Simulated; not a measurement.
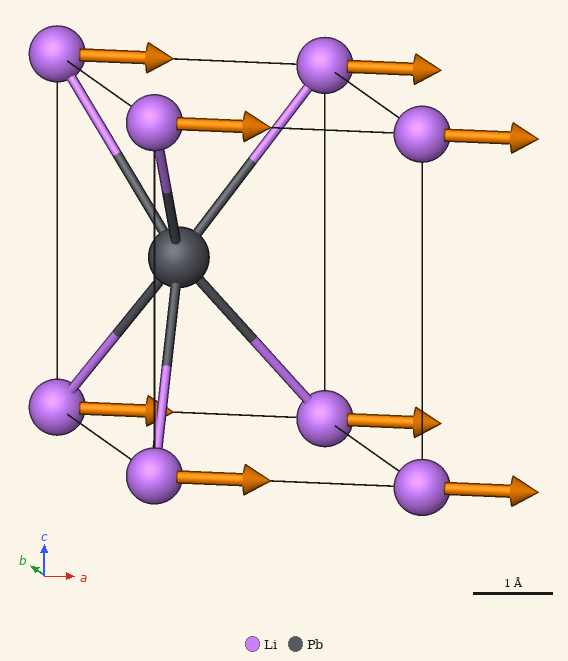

One vibrational mode of crystalline LiPb (a generated structure) at the zone centre. The orange arrows give the relative displacements of the atoms. A ball-and-stick model of the cell of the calculation, seen slightly off an axis.

Level of theory: DFT PBE, scalar-relativistic, plane waves, PAW. Set-up: plane-wave cutoff 420 eV; k-point mesh 18 × 18 × 12; occupations fermi dirac; smearing width 0.15 eV; no spin polarisation.

The frequencies depend somewhat on the k-mesh and the smearing.

**Give the symmetry, activity and frequency of this mode.**

This is the E′ mode (doubly degenerate; one member of the set is drawn) at 163 cm⁻¹, the lowest optical level, infrared- and Raman-active by symmetry. The Pb atoms hardly move; the Li sublattice moves as a whole against them, along a; the kinetic energy is shared as Li 97 %, Pb 3 %. In this calculation the crystal has no gap, so free carriers would screen its infrared response.

Run time: the PBE phonon run behind this took 3 min (wall time) on one thread of Arm Neoverse V1, with a peak memory of 1.3 GiB. Command: `dft run input.yaml --threads 1 --pin off --max-ram 2048MiB --backend cpu --events-out ev --progress --plain --runs-dir out`. The host was shared, and the program was a development build.
